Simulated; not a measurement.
System: antifluorite-type Rb₂S, space group Fm-3m, 3 atoms in the primitive cell, relaxed with r2SCAN; cubic a = 7.769 Å. Starting point: PBE, built-in PAW set, no spin polarisation, no spin-orbit coupling, 4×4×4 k mesh, 420 eV cutoff, fixed occupations. Many-body step: G0W0 with empty bands 349, screening cutoff 120 eV and frequency treatment contour deformation.

In PBE the smallest gap over these k points is 2.02 eV, with direct gaps of 2.39 eV at Γ, 3.24 eV at X and 3.39 eV at W.

> What does G0W0 give?

Over the k points that were corrected, the smallest gap goes from 2.02 eV in PBE (X to Γ) to 3.39 eV in G0W0 (X to Γ), a change of +1.37 eV (+68 %). Counted from the valence top, the lowest empty level moves by +1.37 eV at Γ, +1.41 eV at X and +1.40 eV at W; over the 8 points that were corrected the shifts run from +1.37 to +1.43 eV: a spread of 0.06 eV on a mean of 1.41 eV, so one scissor shift describes this level well. The quasiparticle weight (renormalisation factor) lies between 0.73 and 0.82 for the top filled and first empty levels.

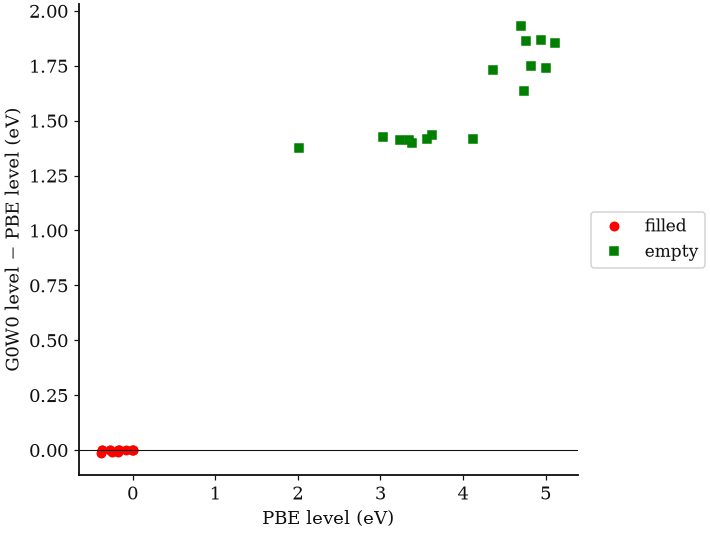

Change of each level from PBE to G0W0 against its PBE energy, both sets counted from their own valence top.

```
k point  PBE direct gap (eV)  G0W0 direct gap (eV)
      Γ                 2.39                  3.76
      X                 3.24                  4.65
      W                 3.39                  4.79
```

The k mesh is thin for GW. The cell was built by a generator and needn't be a form met in nature. Bands, cutoffs and mesh are finite, so these values aren't at the basis limit.

Time and hardware: the run behind this (3 atoms in its input) took 90 s (wall time) on 2 threads of Intel Xeon Platinum 8375C (Ice Lake). Command: `dft run input.yaml --threads 2 --pin off --max-ram 2211MiB --backend cpu --events-out ev --progress --plain --runs-dir out`. The host was shared with other jobs. The program was a development build.
